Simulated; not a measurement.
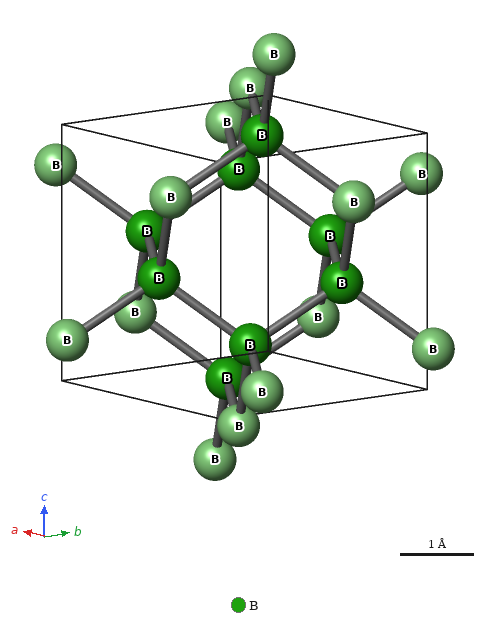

**Figure 1.** The structure (ball-and-stick view of the cell 4 times as large as that of the calculation, set on its symmetry axes, seen at an oblique angle; neighbours outside the cell are drawn fainter). An atom can appear more than once, as a periodic image. Near neighbours in the periodic cell (some may lie outside the picture): B has 4 B at 1.55 Å.

Run report: B, single-point calculation

System: B (Fd-3m, 2 atoms in the cell).
Method: DFT, PBEsol, PAW with the program's default frozen-core files, scalar-relativistic, no spin polarisation.

Its volume is 0.70 times that of the source entry. It belongs to a series of runs on one base structure; here: volume scaled by 0.7, PAW files.

## Log
```
Engine: dft, aarch64-unknown-linux-gnu
Pseudopotentials: kind: paw
Pseudopotential: B, paw, valence charge 3, recommended cutoff 420 eV (normal), B.paw
Functional definition: PBEsol
  exchange = pbesol_x
  correlation = pbesol_c
Crystal: 2 atoms, lattice volume = 11.466 Å³
Basis set: ecut = 420 eV, 229 PW (Γ), exchange–correlation on 36×36×36 points (8 copies of the dense FFT grid, shifted against one another)
Bands: 7, of which v1, the nominal top of the filled ones, is band 3 counted from 1 (2 counted from 0)
Symmetry: 48 space group operations
Space group: Fd-3m (ITA 227), of the structure as read, at distance tolerance 2.3e-5 Å
k-points: 195 of 5832
Non-local potential: B, projectors of the file, l = 0: 2, l = 1: 2, l = 2: 1
PAW form: soft (Blöchl's): semilocal exchange-correlation on the pseudo side does not see the compensation charge
PAW frozen core: B, regenerated for the run's functional, and the local potential with it (the file was generated under x = pbe(κ = 0.804, μ = 0.2195149727645171), c = pbe(β = 0.06672455060314922))
PAW one-centre angular grid: B, 110 points (default); XC on 64 Gauss nodes
Initial density: superposition of atomic densities (neutral atoms: chi_scale 0, normalization atom), corrected by the library's trained network
Initial wavefunctions: pseudopotential atomic-orbital guess
Functional: x = pbesol(κ = 0.804, μ = 0.12345679012345678), c = pbesol(β = 0.046)
SCF iter   1: F=—  HF=-301.971384 eV  |F-HF|=—  |Δ(HF+E_count)|=         —  Δρ=1.03e-2  dr2=9.29e-3  ethr=1.77e-3  ⟨swp⟩=4.5  Hψ=9312  notcnv=0
preconditioner: auto → none  [metal: Δε(μ)=0.054 eV  Ē_g=17.164 eV  σ=0.050 eV  W_gap=0.25  n_scr=0 (ndim 8)  ℏωp=26.9 eV  f_vac=0.000  D(μ)=0.64/eV (n_scr^D=8)]
SCF iter   2: F=—  HF=-301.967934 eV  |F-HF|=—  |Δ(HF+E_count)|=   3.45e-3  Δρ=4.03e-3  dr2=1.35e-3  ethr=1.55e-4  ⟨swp⟩=1.8  Hψ=3228  notcnv=0  defer=31
SCF iter   3: F=—  HF=-301.967379 eV  |F-HF|=—  |Δ(HF+E_count)|=   5.55e-4  Δρ=2.24e-4  dr2=1.32e-6  ethr=2.25e-5  ⟨swp⟩=2.0  Hψ=1879  notcnv=0  defer=31
SCF iter   4: F=—  HF=-301.967379 eV  |F-HF|=—  |Δ(HF+E_count)|=   7.55e-7  Δρ=6.17e-6  dr2=3.30e-9  ethr=2.19e-8  ⟨swp⟩=1.1  Hψ=1325  notcnv=0  defer=31
iter 5 did not close the SCF: its close was put off for the readings that it lacked (scf_convergence_deferred on its scf_iter line)
SCF iter   5: F=-301.967379 eV  HF=-301.967379 eV  |F-HF|=5.34e-12  |Δ(HF+E_count)|=  3.68e-10  Δρ=5.81e-7  dr2=5.48e-12  ethr=5.51e-11  ⟨swp⟩=2.2  Hψ=1874  notcnv=0  defer=31
SCF iter   6: F=-301.967379 eV  HF=-301.967379 eV  |F-HF|=1.14e-13  |Δ(HF+E_count)|=  7.39e-12  Δρ=2.33e-8  dr2=1.07e-14  ethr=1.00e-12  ⟨swp⟩=4.5  Hψ=6007  notcnv=0
SCF 1 converged in 6 iterations: F = -301.967379 eV  dr2 = 1.07e-14
  greatest PAW one-centre occupation: 0.656 electrons in one spin orbital (limit 2), on the B atom at site 1 (counted from 0), in its partial waves of l = 0
SCF converged after 6 iterations
Free energy (F): -301.967379 eV
Harris-Foulkes:  -301.967379 eV  (|F-HF|=1.14e-13)
Internal energy: -301.962137 eV  (E = F + TS)
E sigma→0 (E₀):  -301.964758 eV
Entropy (-TS):   -0.005242 eV (-2.621 meV/atom)
Fermi energy:    11.009054 eV
--- Per-component energies (eV) ---
  E_band       = 31.518030
  E_kinetic    = 108.425272
  E_local      = -30.947216  (includes V_loc(G=0)·N_el)
  E_nonlocal   = 28.767288
  E_hartree    = 5.977390
  E_xc         = -67.243086
  E_vxc        = -80.310888  (∫ρ·V_xc dr)
  E_paw        = -151.941212  (= ΣΔE_a)
  E_vpaw       = -6.371199  (= ΣTr[D̂ρ^β])
  E_aug_tail   = -0.000008  (compensation charges beyond the density's cutoff)
  E_ewald      = -195.029987
  E_core_change = 0.029422  (= ΣΔE_core)
  E_smearing   = -0.005242  (= −TS)
  E_closure    = -0.000000  (closes the sum)
  Σ components = -301.967379   (vs F -301.967379, Δ=0.00e0)
--- Forces (eV/Å), atoms counted from 1 ---
  atom   1  B     -0.00000000     0.00000000    -0.00000000
  atom   2  B      0.00000000     0.00000000     0.00000000
  max |Σ_I F_I| component: 8.10e-18 eV/Å
--- Stress (GPa, compression-positive) ---
      120.810048       0.000000      -0.000000
        0.000000     120.810048      -0.000000
       -0.000000      -0.000000     120.810048
  P = ⅓ Tr σ = 120.8100 GPa (1208.100 kbar)
--- Band table (eV; the first three rows and the last of 195) ---
  k-point 0: bands = ["-4.8593", "16.4713", "16.4713", "16.4713", "21.2647", "21.2647", "21.2647"]
  k-point 1: bands = ["-4.7765", "15.7495", "16.2676", "16.2676", "21.5280", "21.5280", "21.8575"]
  k-point 2: bands = ["-4.5283", "14.1756", "15.7788", "15.7788", "22.1660", "22.1660", "23.0537"]
  k-point 194: bands = ["5.3823", "5.3823", "6.3897", "6.3897", "24.8836", "24.8836", "31.0520"]
--- Löwdin populations: 2 sites ---
  site symbol       q [e]
     0      B      2.9861
     1      B      2.9861
  spilling = 0.004639 (of n_electrons = 6.000000)
```

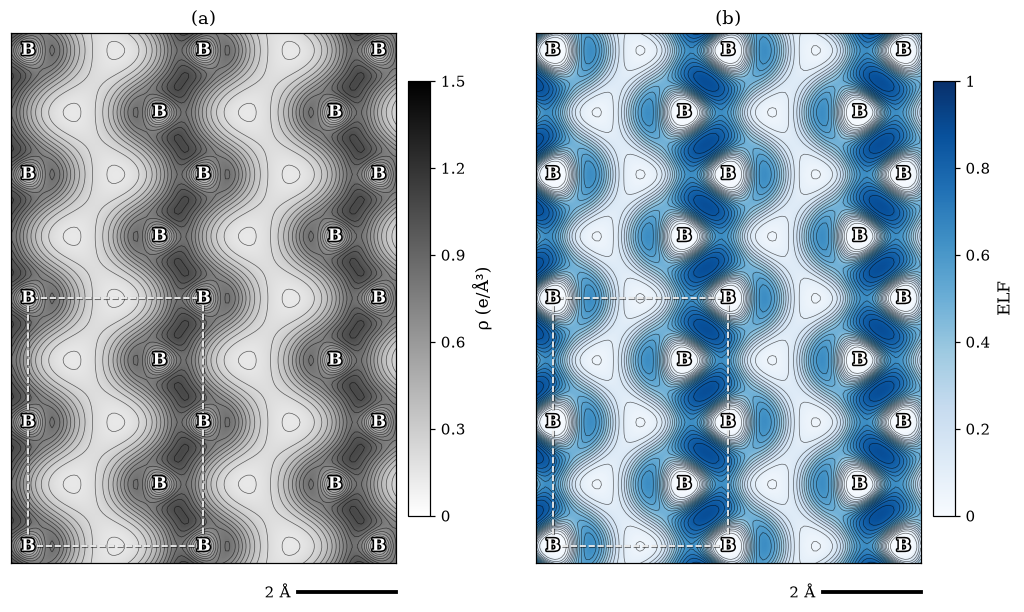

**Figure 2.** (a) valence electron density; (b) ELF on the (110) plane of the conventional cell. The section cuts through B sites. B–B (1.55 Å): ρ is about 1.1 e/Å³ halfway, a local maximum along the line; the ELF peaks at about 0.90 between the atoms (localised, shared-pair bonding). Away from the nuclei the density in this plane falls to 0.14 e/Å³ at its lowest. Core electrons are frozen (PAW), so the fields are smoothed inside the atomic spheres.

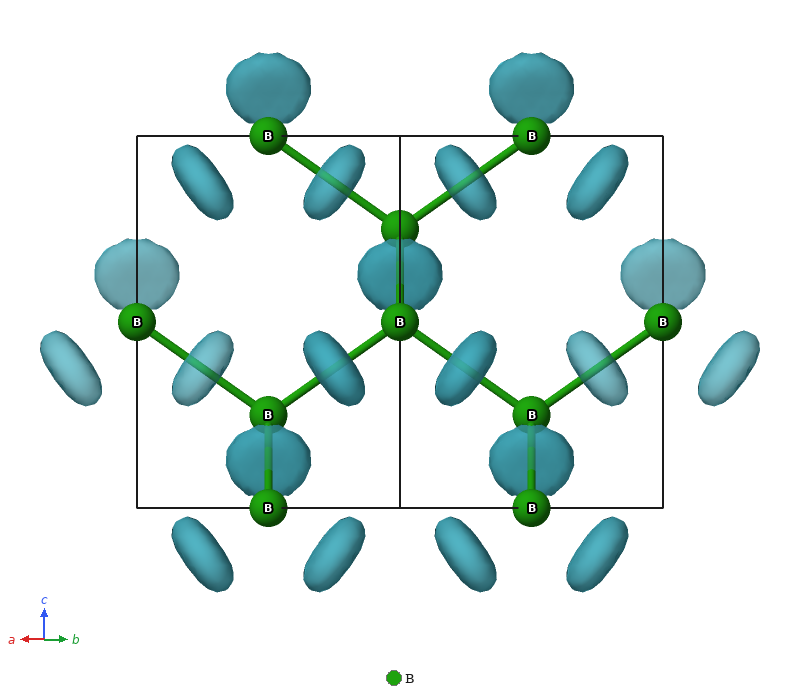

**Figure 3.** Isosurface of the electron localisation function at 0.8 (cyan), seen along [110]. Core shells and regions of very low density are left out. Sticks mark near contacts. The outline is the cell set on symmetry axes. The ELF exceeds this value in 16 regions between bonded B–B atoms (shared pairs), counted in one cell of 8 atoms.

This output came from the following input.

## Input
```yaml
crystal:
  lattice:
    - [0.0, 1.7897551257, 1.7897551257]
    - [1.7897551257, 0.0, 1.7897551257]
    - [1.7897551257, 1.7897551257, 0.0]
  atoms:
    - { symbol: B, position: [-0.125, -0.125, -0.125] }
    - { symbol: B, position: [0.125, 0.125, 0.125] }
kpoints:
  mp_grid: { grid: [18, 18, 18] }
scf:
  occupations: { method: fermi_dirac, width: 0.05 }
hamiltonian:
  xc: pbesol
  pseudopotentials: { kind: paw }
output:
  forces: true
  stress: true
  eigenvalues: true
  populations: true
  write_density: true
  write_potential: true
  elf: true
  volumetric_format: npy
```

Run as:
```bash
dft run input.yaml --threads 1 --pin off --max-ram 2048MiB --backend cpu --events-out ev --progress --plain --runs-dir out
```

## Results in brief

```tsv
quantity	value
outcome	converged
space group (tolerance 0.01 Å)	Fd-3m (227)
electrons treated	6
free energy	−301.9674 eV
Fermi energy	11.009 eV
pressure	120.81 GPa
largest force (length of the vector)	under 0.001 eV/Å
hardware	1 thread of Arm Neoverse V2, 112 GiB of memory available, shared host
wall time	1.5 s
peak memory	0.27 GiB
```

The cell is under a pressure of 121 GPa at this level, so it is not at its equilibrium volume.
